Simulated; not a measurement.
Run report: ZnCdTe$_{2}$, band-structure calculation (part 2 of 2)

The same run, continued: ZnCdTe$_{2}$ (I-42d, 8 atoms in the cell); DFT, PBE with spin-orbit coupling, plane waves, PAW; cutoff 420 eV, 6×6×6 k-mesh, Fermi–Dirac smearing of 0.02 eV. The structure was built on a prototype by a generator; it need not be a known phase. The geometry comes from this level: r2SCAN.

Geometry of the input (Å; fractional positions):
```
-3.1766  3.1766  6.2865
3.1766  -3.1766  6.2865
3.1766  3.1766  -6.2865
Zn 0.0000  0.0000  0.0000
Te 0.3750  0.3506  0.4756
Zn 0.7500  0.2500  0.5000
Te 0.1006  0.6250  -0.0244
Cd 0.5000  0.5000  0.0000
Te 0.8750  0.8994  0.5244
Cd 0.2500  0.7500  0.5000
Te 0.6494  0.1250  0.0244
```

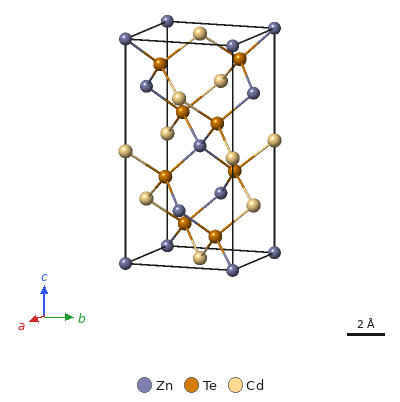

The input geometry (ball-and-stick view of the cell 2 times as large as that of the calculation, set on its symmetry axes, seen slightly off an axis). An atom can appear more than once, as a periodic image.

Output, continued
```
  k-point 0: bands = ["-95.0757", "-95.0757", "-95.0757", "-95.0757", "-60.1871", "-60.1871", "-60.1870", "-60.1870", "-54.3686", "-54.3686", "-54.3685", "-54.3685", "-54.3641", "-54.3641", "-54.3640", "-54.3640", "-29.8790", "-29.8790", "-29.8789", "-29.8789", "-29.8788", "-29.8788", "-29.8786", "-29.8786", "-29.8741", "-29.8741", "-29.8740", "-29.8740", "-29.8740", "-29.8740", "-29.8739", "-29.8739", "-28.4177", "-28.4177", "-28.4175", "-28.4175", "-28.4170", "-28.4170", "-28.4167", "-28.4167", "-28.4113", "-28.4113", "-28.4111", "-28.4111", "-28.4108", "-28.4108", "-28.4107", "-28.4107", "-28.4091", "-28.4091", "-28.4090", "-28.4090", "-28.4088", "-28.4088", "-28.4087", "-28.4087", "-4.3265", "-4.3265", "-3.5226", "-3.5226", "-3.5111", "-3.5111", "-3.4949", "-3.4949", "-1.4959", "-1.4959", "-1.4921", "-1.4921", "-1.3388", "-1.3388", "-1.3228", "-1.3228", "-0.8690", "-0.8690", "-0.8166", "-0.8166", "-0.7889", "-0.7889", "-0.6909", "-0.6909", "-0.6584", "-0.6584", "-0.6146", "-0.6146", "0.1705", "0.1705", "0.1801", "0.1801", "0.2885", "0.2885", "0.3134", "0.3134", "0.4916", "0.4916", "0.5338", "0.5338", "0.5408", "0.5408", "0.6586", "0.6586", "0.6654", "0.6654", "0.7196", "0.7196", "2.0984", "2.0984", "2.6013", "2.6013", "2.9639", "2.9639", "4.2274", "4.2274", "4.5996", "4.5996", "4.6968", "4.6968", "4.7500", "4.7500", "5.0281", "5.0281", "5.3082", "5.3082", "6.4275", "6.4275", "7.2896", "7.2896", "7.2993", "7.2993", "7.9239", "7.9239", "9.4116", "9.4116", "9.5424", "9.5424", "11.0937", "11.0937", "11.3589", "11.3589", "11.5391", "11.5391"]
  k-point 1: bands = ["-95.0757", "-95.0757", "-95.0757", "-95.0757", "-60.1871", "-60.1871", "-60.1870", "-60.1870", "-54.3686", "-54.3686", "-54.3685", "-54.3685", "-54.3641", "-54.3641", "-54.3640", "-54.3640", "-29.8791", "-29.8790", "-29.8789", "-29.8789", "-29.8788", "-29.8788", "-29.8786", "-29.8786", "-29.8741", "-29.8741", "-29.8741", "-29.8740", "-29.8740", "-29.8740", "-29.8739", "-29.8738", "-28.4176", "-28.4176", "-28.4175", "-28.4174", "-28.4171", "-28.4170", "-28.4168", "-28.4167", "-28.4113", "-28.4112", "-28.4111", "-28.4111", "-28.4109", "-28.4108", "-28.4108", "-28.4107", "-28.4092", "-28.4090", "-28.4090", "-28.4090", "-28.4088", "-28.4088", "-28.4088", "-28.4087", "-4.2365", "-4.2363", "-3.5628", "-3.5595", "-3.5476", "-3.5440", "-3.5262", "-3.5164", "-1.5119", "-1.5001", "-1.4931", "-1.4660", "-1.3693", "-1.3455", "-1.3263", "-1.3066", "-0.8879", "-0.8535", "-0.8246", "-0.8120", "-0.7909", "-0.7773", "-0.7123", "-0.7016", "-0.6673", "-0.6532", "-0.6355", "-0.6093", "0.1648", "0.1684", "0.1701", "0.1977", "0.2631", "0.2921", "0.3070", "0.3204", "0.4669", "0.5002", "0.5256", "0.5413", "0.5462", "0.5494", "0.6311", "0.6412", "0.6569", "0.6751", "0.6919", "0.7103", "2.1508", "2.1832", "2.5621", "2.6665", "2.9643", "2.9765", "4.2629", "4.2826", "4.3818", "4.5889", "4.6224", "4.6264", "5.1183", "5.1836", "5.3265", "5.3875", "5.4781", "5.4982", "5.5596", "5.6501", "6.4487", "6.6079", "7.0695", "7.0865", "8.9443", "9.0210", "9.5864", "9.6198", "10.4506", "10.4685", "10.6201", "10.6318", "10.9131", "10.9823", "11.4741", "11.4790"]
  k-point 2: bands = ["-95.0757", "-95.0757", "-95.0757", "-95.0757", "-60.1871", "-60.1871", "-60.1870", "-60.1870", "-54.3686", "-54.3686", "-54.3685", "-54.3685", "-54.3641", "-54.3641", "-54.3641", "-54.3641", "-29.8790", "-29.8789", "-29.8789", "-29.8789", "-29.8788", "-29.8787", "-29.8787", "-29.8786", "-29.8741", "-29.8741", "-29.8741", "-29.8741", "-29.8740", "-29.8740", "-29.8739", "-29.8738", "-28.4175", "-28.4174", "-28.4174", "-28.4173", "-28.4172", "-28.4171", "-28.4170", "-28.4168", "-28.4113", "-28.4112", "-28.4111", "-28.4111", "-28.4109", "-28.4108", "-28.4108", "-28.4108", "-28.4092", "-28.4091", "-28.4090", "-28.4089", "-28.4088", "-28.4088", "-28.4087", "-28.4087", "-4.0176", "-4.0144", "-3.6740", "-3.6716", "-3.6259", "-3.6244", "-3.5636", "-3.5520", "-1.5125", "-1.4928", "-1.4879", "-1.4492", "-1.3845", "-1.3604", "-1.3447", "-1.3068", "-0.8843", "-0.8386", "-0.8337", "-0.8007", "-0.7901", "-0.7600", "-0.7404", "-0.7095", "-0.6858", "-0.6641", "-0.6575", "-0.6170", "0.1619", "0.1689", "0.1756", "0.2106", "0.2473", "0.2770", "0.2857", "0.3191", "0.4645", "0.5060", "0.5128", "0.5485", "0.5539", "0.5614", "0.6022", "0.6184", "0.6294", "0.6641", "0.6641", "0.6951", "2.2403", "2.2702", "2.4211", "2.4745", "2.7673", "2.9330", "4.0495", "4.0754", "4.2080", "4.3908", "5.1763", "5.1928", "5.3587", "5.3982", "5.5492", "5.6223", "5.6286", "5.7926", "5.9937", "6.0137", "6.0983", "6.1115", "6.6730", "6.6997", "9.6171", "9.6196", "9.6752", "9.7470", "9.7494", "9.8602", "9.9627", "10.0220", "11.5899", "11.6466", "11.6720", "11.7406"]
  k-point 29: bands = ["-95.0757", "-95.0757", "-95.0757", "-95.0757", "-60.1871", "-60.1871", "-60.1871", "-60.1871", "-54.3685", "-54.3685", "-54.3685", "-54.3685", "-54.3641", "-54.3641", "-54.3641", "-54.3641", "-29.8790", "-29.8790", "-29.8790", "-29.8790", "-29.8787", "-29.8787", "-29.8787", "-29.8787", "-29.8741", "-29.8741", "-29.8741", "-29.8741", "-29.8739", "-29.8739", "-29.8739", "-29.8739", "-28.4175", "-28.4175", "-28.4175", "-28.4175", "-28.4169", "-28.4169", "-28.4169", "-28.4169", "-28.4112", "-28.4112", "-28.4112", "-28.4112", "-28.4108", "-28.4108", "-28.4108", "-28.4108", "-28.4091", "-28.4091", "-28.4091", "-28.4091", "-28.4087", "-28.4087", "-28.4087", "-28.4087", "-3.9430", "-3.9430", "-3.9430", "-3.9430", "-3.5035", "-3.5035", "-3.5035", "-3.5035", "-1.4748", "-1.4748", "-1.4748", "-1.4748", "-1.3698", "-1.3698", "-1.3698", "-1.3698", "-0.8230", "-0.8230", "-0.8230", "-0.8230", "-0.7772", "-0.7772", "-0.7772", "-0.7772", "-0.6800", "-0.6800", "-0.6800", "-0.6800", "0.1769", "0.1769", "0.1769", "0.1769", "0.2640", "0.2640", "0.2640", "0.2640", "0.5084", "0.5084", "0.5084", "0.5084", "0.5444", "0.5444", "0.5444", "0.5444", "0.6570", "0.6570", "0.6570", "0.6570", "2.4320", "2.4320", "2.4320", "2.4320", "4.1768", "4.1768", "4.1768", "4.1768", "4.8958", "4.8958", "4.8958", "4.8958", "5.2592", "5.2592", "5.2592", "5.2592", "5.6892", "5.6892", "5.6892", "5.6892", "6.0801", "6.0801", "6.0801", "6.0801", "9.4883", "9.4883", "9.4883", "9.4883", "9.6303", "9.6303", "9.6303", "9.6303", "9.8695", "9.8695", "9.8695", "9.8695"]
```

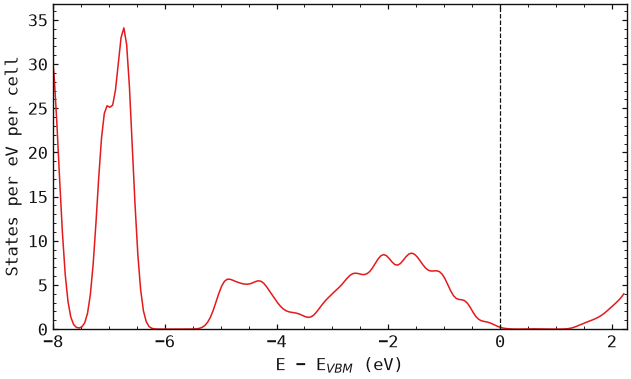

Density of states (the curve is built from the levels of the k mesh with Gaussians 0.3 eV wide, which also blur the band edges), with energies from the valence-band top. There is a gap of 0.62 eV on the k-point mesh. The curves stop near 1.9 eV above the Fermi level, where the computed bands end. Small ripples come from the finite k-point mesh.

Run time: the run behind this (8 atoms in its input) needed 16 s of wall time on one NVIDIA H100 GPU, with 2 threads of AMD EPYC 7R13 (Zen 3). The host was shared, and the program was a development build.
